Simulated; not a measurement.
**MnAs: a failed or faulty run and its cure**

System: MnAs (2 atoms in the cell, total charge +0.5).
Method of run A: DFT, r2SCAN, plane waves, PAW, spin-polarised.

The structure is a generated one, with these elements put on the sites of a known structure type; it need not be a known phase. Some settings of this run were made unusual or wrong on purpose. Text and figures count atoms from 1; the logs count them from 0 in places.

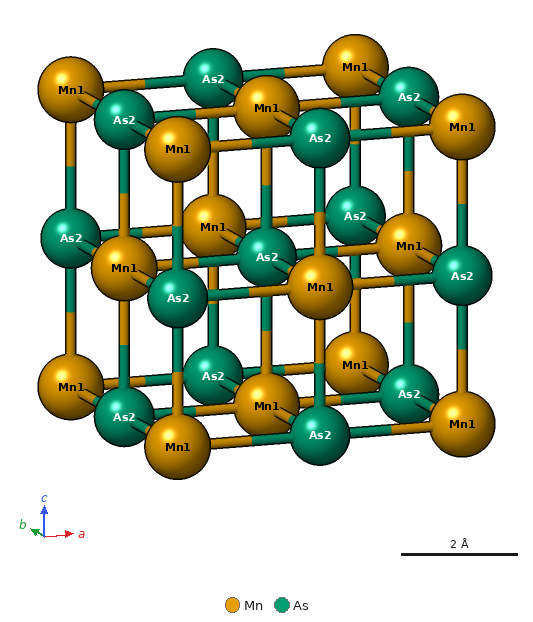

The input geometry (ball-and-stick view of the cell 4 times as large as that of the calculation, set on its symmetry axes, seen slightly off an axis; atoms are numbered from 1 in the order of the input).

**The input, run A**
```yaml
crystal:
  lattice:
    - [0.0, 2.63449699, 2.63449699]
    - [2.63449699, 0.0, 2.63449699]
    - [2.63449699, 2.63449699, 0.0]
  atoms:
    - { symbol: Mn, position: [0.0, 0.0, 0.0], spin: 4.0 }
    - { symbol: As, position: [0.5, 0.5, 0.5] }
kpoints:
  mp_grid: { grid: [6, 6, 6], shift: [0, 0, 0] }
magnetization:
  spin_polarized: true
scf:
  occupations: { method: gaussian, width: 0.0417 }
  max_iter: 80
hamiltonian:
  pseudopotentials: { kind: paw }
  xc: r2scan
basis:
  ecutwfc: 500
output:
  forces: true
  stress: true
  eigenvalues: true
total_charge: 0.5
```

Command:
```bash
dft run input.yaml --threads 1 --pin off --max-ram 2560MiB --backend cpu --events-out ev --progress --plain --runs-dir out
```

Hardware: 1 thread of Arm Neoverse V1, 24 GiB of memory available, shared host.

**Output, shortened to warnings, some set-up lines, iterations and results (run A)**
```
Basis set: ecut = 500 eV, 941 PW (Γ), exchange–correlation on 120×120×120 points (64 copies of the dense FFT grid, shifted against one another)
Symmetry: 48 space group operations
k-points: 16 of 216
Initial density: superposition of atomic densities (chi_scale 0.1, normalization cell)
[...]
SCF iter   1: F=—  HF=-8775.241327 eV  |F-HF|=—  |Δ(HF+E_count)|=         —  Δρ=7.75e-2 (↑7.75e-2 ↓2.63e-2)  dr2=2.24e0  dr2_τ=6.28e-3  dr2_m=3.73e-1  M=3.786 μB ∫|m|=4.393 …
SCF iter   2: F=—  HF=-8775.080063 eV  |F-HF|=—  |Δ(HF+E_count)|=   1.61e-1  Δρ=1.98e-2 (↑1.38e-2 ↓1.98e-2)  dr2=2.71e-1  dr2_τ=7.10e-3  dr2_m=3.56e-2  M=3.610 μB ∫|m|=4.476 …
SCF iter   3: F=—  HF=-8775.061134 eV  |F-HF|=—  |Δ(HF+E_count)|=         —  Δρ=1.48e-2 (↑1.48e-2 ↓1.02e-2)  dr2=1.38e-1  dr2_τ=1.23e-3  dr2_m=6.45e-3  M=3.528 μB ∫|m|=4.644 …
SCF iter   4: F=—  HF=-8775.132065 eV  |F-HF|=—  |Δ(HF+E_count)|=   7.09e-2  Δρ=6.28e-3 (↑5.70e-3 ↓6.28e-3)  dr2=3.42e-2  dr2_τ=4.00e-4  dr2_m=5.85e-4  M=3.528 μB ∫|m|=4.673 …
SCF iter   5: F=—  HF=-8775.183464 eV  |F-HF|=—  |Δ(HF+E_count)|=   5.14e-2  Δρ=3.72e-3 (↑3.72e-3 ↓3.52e-3)  dr2=1.18e-2  dr2_τ=6.37e-5  dr2_m=4.63e-5  M=3.528 μB ∫|m|=4.685 …
[... 6 lines ...]
SCF iter  12: F=—  HF=-8775.217925 eV  |F-HF|=—  |Δ(HF+E_count)|=   1.47e-5  Δρ=4.02e-5 (↑4.02e-5 ↓3.00e-5)  dr2=8.01e-7  dr2_τ=8.50e-9  dr2_m=2.19e-7  M=3.597 μB ∫|m|=4.606 …
SCF iter  13: F=—  HF=-8775.217924 eV  |F-HF|=—  |Δ(HF+E_count)|=   4.84e-7  Δρ=2.13e-5 (↑2.13e-5 ↓1.60e-5)  dr2=3.42e-8  dr2_τ=3.49e-9  dr2_m=1.08e-7  M=3.597 μB ∫|m|=4.607 …
SCF iter  14: F=—  HF=-8775.217924 eV  |F-HF|=—  |Δ(HF+E_count)|=   2.49e-7  Δρ=9.59e-6 (↑9.47e-6 ↓9.59e-6)  dr2=1.54e-9  dr2_τ=7.47e-10  dr2_m=3.01e-8  M=3.597 μB ∫|m|=4.606 …
SCF iter  15: F=-8775.217924 eV  HF=-8775.217924 eV  |F-HF|=4.41e-9  |Δ(HF+E_count)|=   5.90e-8  Δρ=3.46e-6 (↑1.85e-6 ↓3.46e-6)  dr2=5.99e-9  dr2_τ=4.63e-11  dr2_m=1.38e-9  …
SCF 1 converged in 15 iterations: F = -8775.217924 eV  dr2 = 5.99e-9
the search or the solves at the SCF's close seem to have found levels that the self-consistency loop had missed (the run counts 1). By its estimate they hold under 1e-12 electrons; where the run keeps them, the occupations were computed again with them
this state was not tested for a lower state beside it, because the mixer in use, unlike msr1, does not test its closes by its own steps (another_mixer; see scf.mixing.algorithm and scf.lower_state_search)
SCF converged after 15 iterations
Magnetization: 3.5975 μB (16.5487 up, 12.9513 down)
Absolute magnetization: 4.6010 μB (∫|ρ↑−ρ↓|, with the PAW one-centre terms)
Spin contamination: 0.3922 ħ² per cell (⟨S²⟩ above its minimum at these occupations)
Per-site moments (μB) at R_I (Å): [(3.9395386527867724, 1.086730008375), (-0.3399996907153763, 1.086730008375)]
Free energy (F): -8775.217924 eV
Harris-Foulkes:  -8775.217924 eV  (|F-HF|=4.41e-9)
Internal energy: -8775.217165 eV  (E = F + TS)
E sigma→0 (E₀):  -8775.217544 eV
Entropy (-TS):   -0.000759 eV (-0.380 meV/atom)
Fermi energy:    11.358444 eV
--- Per-component energies (eV) ---
  E_band       = -530.094237
  E_kinetic    = 395.199857
  E_local      = -3655.960777  (includes V_loc(G=0)·N_el)
  E_nonlocal   = -421.011231
  E_hartree    = 1736.912299
  E_xc         = -176.858267
  E_vxc        = -235.340792  (∫ρ·V_xc dr)
  E_paw        = -3162.433090  (= ΣΔE_a)
  E_vpaw       = -101.550719  (= ΣTr[D̂ρ^β])
  E_aug_tail   = -0.000010  (compensation charges beyond the density's cutoff)
  E_vtau       = 14.741008  (kinetic-family band-sum trace: ∫τ·v_τ [+ j·A + Jᵃ·Aᵃ] dr)
  E_ewald      = -3489.325494
  E_core_change = -1.740451  (= ΣΔE_core)
  E_smearing   = -0.000759  (= −TS)
  E_closure    = 0.000000  (closes the sum)
  E_deformation_potential = 9.245939  (in the stress; not in F)
  Σ components = -8775.217924   (vs F -8775.217924, Δ=0.00e0)
--- Forces (eV/Å), atoms counted from 1 ---
  atom   1  Mn    -0.00000000    -0.00000000    -0.00000000
  atom   2  As     0.00000000    -0.00000000    -0.00000000
  max |Σ_I F_I| component: 1.91e-30 eV/Å
--- Stress (GPa, compression-positive) ---
        1.879185       0.000000      -0.000000
       -0.000000       1.879185       0.000000
        0.000000       0.000000       1.879185
  P = ⅓ Tr σ = 1.8792 GPa (18.792 kbar)
```

Diagnose this run and give a change of the input that cures it.

Answer. The input was spoiled on purpose: a charge that the system can't hold (`total_charge`). So large a charge makes the cell unphysical, and its energy depends on the uniform background. The run converged all the same; its numbers are those of the faulty input and shouldn't be used. Warnings of the run: no lower state was ruled out.

A run of the same system that converges differs from this input as follows (lines with − go, lines with + come):
```diff
-  max_iter: 80
-total_charge: 0.5
```

**Output, shortened to warnings, some set-up lines, iterations and results (run B)**
```
Basis set: ecut = 500 eV, 941 PW (Γ), exchange–correlation on 120×120×120 points (64 copies of the dense FFT grid, shifted against one another)
Symmetry: 48 space group operations
k-points: 16 of 216
Initial density: superposition of atomic densities (chi_scale 0.1, normalization cell)
[...]
SCF iter   1: F=—  HF=-8768.863981 eV  |F-HF|=—  |Δ(HF+E_count)|=         —  Δρ=2.85e-2 (↑2.03e-2 ↓2.85e-2)  dr2=2.26e-1  dr2_τ=3.25e-3  dr2_m=1.63e-1  M=3.944 μB ∫|m|=4.323 …
SCF iter   2: F=—  HF=-8769.047277 eV  |F-HF|=—  |Δ(HF+E_count)|=         —  Δρ=1.58e-2 (↑1.58e-2 ↓8.75e-3)  dr2=8.52e-2  dr2_τ=1.19e-3  dr2_m=2.04e-2  M=3.944 μB ∫|m|=4.498 …
SCF iter   3: F=—  HF=-8768.939438 eV  |F-HF|=—  |Δ(HF+E_count)|=         —  Δρ=8.95e-3 (↑8.18e-3 ↓8.95e-3)  dr2=7.67e-2  dr2_τ=1.21e-3  dr2_m=1.14e-4  M=3.944 μB ∫|m|=4.516 …
SCF iter   4: F=—  HF=-8769.138058 eV  |F-HF|=—  |Δ(HF+E_count)|=   1.99e-1  Δρ=4.35e-3 (↑3.25e-3 ↓4.35e-3)  dr2=1.03e-2  dr2_τ=3.14e-4  dr2_m=8.23e-4  M=3.944 μB ∫|m|=4.510 …
SCF iter   5: F=—  HF=-8769.266779 eV  |F-HF|=—  |Δ(HF+E_count)|=   1.29e-1  Δρ=2.77e-3 (↑2.77e-3 ↓2.44e-3)  dr2=5.96e-3  dr2_τ=5.94e-5  dr2_m=5.58e-5  M=3.944 μB ∫|m|=4.510 …
SCF iter   6: F=—  HF=-8769.353596 eV  |F-HF|=—  |Δ(HF+E_count)|=   8.68e-2  Δρ=1.46e-3 (↑1.46e-3 ↓1.19e-3)  dr2=1.74e-3  dr2_τ=1.75e-5  dr2_m=2.63e-5  M=3.944 μB ∫|m|=4.502 …
SCF iter   7: F=—  HF=-8769.375228 eV  |F-HF|=—  |Δ(HF+E_count)|=   2.16e-2  Δρ=3.04e-4 (↑3.04e-4 ↓2.20e-4)  dr2=8.16e-5  dr2_τ=4.13e-7  dr2_m=4.66e-6  M=3.944 μB ∫|m|=4.489 …
SCF iter   8: F=—  HF=-8769.375722 eV  |F-HF|=—  |Δ(HF+E_count)|=   4.94e-4  Δρ=1.29e-4 (↑7.93e-5 ↓1.29e-4)  dr2=7.56e-6  dr2_τ=1.22e-7  dr2_m=1.31e-6  M=3.944 μB ∫|m|=4.489 …
SCF iter   9: F=—  HF=-8769.375759 eV  |F-HF|=—  |Δ(HF+E_count)|=   3.74e-5  Δρ=5.40e-5 (↑3.75e-5 ↓5.40e-5)  dr2=9.01e-7  dr2_τ=2.36e-8  dr2_m=2.84e-7  M=3.944 μB ∫|m|=4.491 …
SCF iter  10: F=—  HF=-8769.375778 eV  |F-HF|=—  |Δ(HF+E_count)|=   1.91e-5  Δρ=1.66e-5 (↑1.66e-5 ↓1.56e-5)  dr2=2.06e-7  dr2_τ=1.71e-9  dr2_m=1.68e-9  M=3.944 μB ∫|m|=4.492 …
SCF iter  11: F=—  HF=-8769.375781 eV  |F-HF|=—  |Δ(HF+E_count)|=   2.39e-6  Δρ=7.48e-6 (↑7.48e-6 ↓4.81e-6)  dr2=3.02e-8  dr2_τ=2.28e-10  dr2_m=2.84e-9  M=3.944 μB ∫|m|=4.492 …
SCF iter  12: F=-8769.375781 eV  HF=-8769.375781 eV  |F-HF|=2.29e-8  |Δ(HF+E_count)|=   6.62e-7  Δρ=4.52e-6 (↑4.23e-6 ↓4.52e-6)  dr2=3.42e-8  dr2_τ=5.13e-11  dr2_m=1.61e-10  …
SCF 1 converged in 12 iterations: F = -8769.375781 eV  dr2 = 3.42e-8
this state was not tested for a lower state beside it, because the mixer in use, unlike msr1, does not test its closes by its own steps (another_mixer; see scf.mixing.algorithm and scf.lower_state_search)
SCF converged after 12 iterations
Magnetization: 3.9444 μB (16.9722 up, 13.0278 down)
Absolute magnetization: 4.4904 μB (∫|ρ↑−ρ↓|, with the PAW one-centre terms)
Spin contamination: 0.2528 ħ² per cell (⟨S²⟩ above its minimum at these occupations)
Per-site moments (μB) at R_I (Å): [(4.005026897526012, 1.086730008375), (-0.19160937537348355, 1.086730008375)]
Free energy (F): -8769.375781 eV
Harris-Foulkes:  -8769.375781 eV  (|F-HF|=2.29e-8)
Internal energy: -8769.375471 eV  (E = F + TS)
E sigma→0 (E₀):  -8769.375626 eV
Entropy (-TS):   -0.000310 eV (-0.155 meV/atom)
Fermi energy:    12.283682 eV
--- Per-component energies (eV) ---
  E_band       = -521.182746
  E_kinetic    = 402.948274
  E_local      = -3659.079474  (includes V_loc(G=0)·N_el)
  E_nonlocal   = -418.770487
  E_hartree    = 1742.132866
  E_xc         = -182.095784
  E_vxc        = -242.842435  (∫ρ·V_xc dr)
  E_paw        = -3163.444912  (= ΣΔE_a)
  E_vpaw       = -102.866848  (= ΣTr[D̂ρ^β])
  E_aug_tail   = -0.000010  (compensation charges beyond the density's cutoff)
  E_vtau       = 15.154236  (kinetic-family band-sum trace: ∫τ·v_τ [+ j·A + Jᵃ·Aᵃ] dr)
  E_ewald      = -3489.325494
  E_core_change = -1.740451  (= ΣΔE_core)
  E_smearing   = -0.000310  (= −TS)
  E_closure    = 0.000000  (closes the sum)
  Σ components = -8769.375781   (vs F -8769.375781, Δ=0.00e0)
--- Forces (eV/Å), atoms counted from 1 ---
  atom   1  Mn    -0.00000000     0.00000000    -0.00000000
  atom   2  As     0.00000000     0.00000000     0.00000000
  max |Σ_I F_I| component: 1.18e-30 eV/Å
--- Stress (GPa, compression-positive) ---
       -2.442160       0.000000       0.000000
       -0.000000      -2.442160       0.000000
        0.000000       0.000000      -2.442160
  P = ⅓ Tr σ = -2.4422 GPa (-24.422 kbar)
```

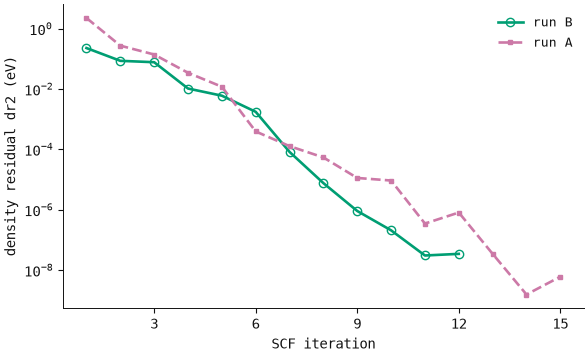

Convergence of the two runs: density residual dr2 against the SCF iteration. Run B takes 12 iterations in all, and run A takes 15.

**The two runs side by side**

```tsv
quantity	run A	run B
outcome	converged	converged
free energy per atom (eV)	−4387.6090	−4384.6879
net moment of the cell (μB)	3.60	3.94
absolute moment of the cell (μB)	4.60	4.49
pressure (GPa)	1.88	−2.44
largest force (eV/Å)	0.000	0.000
SCF iterations	15	12
irreducible k-points	16	16
plane waves at Γ	941	941
wall time (shared host)	8.1 s	6.8 s
```

The total energies belong to different systems, so their difference says nothing on which is more stable or more accurate. The net moment of the cell goes from 3.60 to 3.94 μB. The pressure goes from 1.88 to −2.44 GPa. A charged cell is computed with a uniform neutralising background, so its energy and pressure depend on the cell and aren't those of a real crystal. The SCF takes 12 iterations against 15.

Notes on run B: The program warns: no lower state was ruled out.
